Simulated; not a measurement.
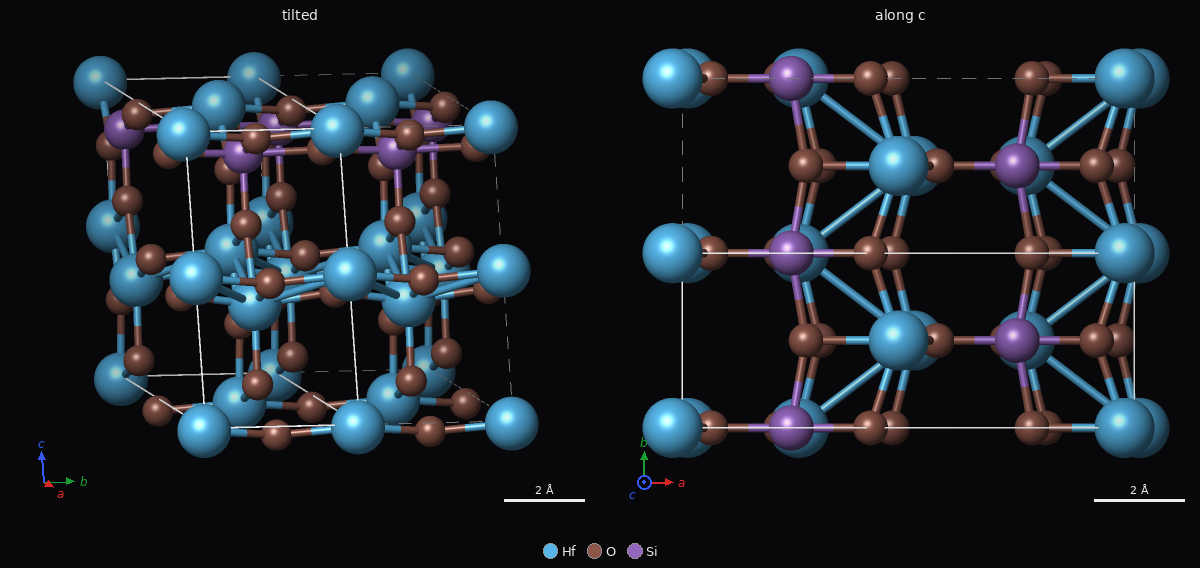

Shown here is a ball-and-stick view of the crystal, taken slightly off an axis and along the c axis. A 1×2×1 array of cells is drawn; the conventional unit cell has the solid edges.

Hf$_{3}$SiO$_{8}$, space group Cm (No. 8), a = 10.84 Å, b = 3.92 Å, c = 7.64 Å, α = 90.00°, β = 110.67°, γ = 90.00°.

Setup: difference of finished runs, DFT, r2SCAN, plane waves, PAW; wavefunction cutoff 500 eV.

### Predict the gap.

An insulator at this level, with a gap of 4.54 eV.

Its origin is a structure type filled with these elements by a generator (whether the compound takes this form wasn't checked). Earlier steps of the study, as a rule a relaxation of our own, may have changed the cell and positions, so they can lie some per cent off the listed ones. It went into a calculation with the program.
